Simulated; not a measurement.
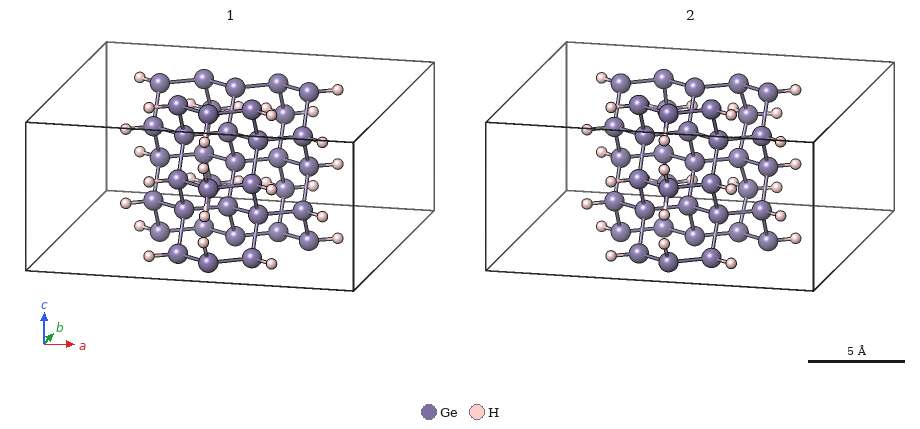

Two geometries of a wire of composition Ge$_{15}$H$_{12}$, drawn at one scale. One is the start of a relaxation, the other its converged end. A ball-and-stick model of the 2 repeat of the cell, with the vacuum cut short (origin shifted), seen slightly off an axis.

Method: DFT, PBEsol, PAW, plane waves. Set-up: plane-wave cutoff 420 eV; k-point mesh 1 × 1 × 8; no spin polarisation; atoms relaxed in a fixed cell; force threshold 0.03 eV/Å; at most 80 steps.

**Which geometry has the lower energy?**

Structure 2 is the relaxed one. An H atom moves most relative to the structure's centre: 0.42 Å. Largest moves by element: H 0.42 Å, Ge 0.22 Å. The cell stays as it was. Some distances before and after: Ge–H 1.635 → 1.547 Å, Ge–Ge 2.502 → 2.430 Å, Ge–H 1.615 → 1.552 Å, Ge–Ge 2.478 → 2.422 Å. Bond angles that change, for instance: H–Ge–H 111.4° → 105.6°, Ge–Ge–Ge 110.1° → 106.4°, H–Ge–H 111.3° → 107.7°. After 6 geometry steps the energy has fallen by 0.517 eV per cell of the calculation. Largest force component: 1.2 eV/Å at the start, 0.0062 eV/Å at the end. Cost: 6.4 s on 1 × NVIDIA GB200 with 8 threads of Arm Neoverse-V2, peak memory 2.1 GiB.
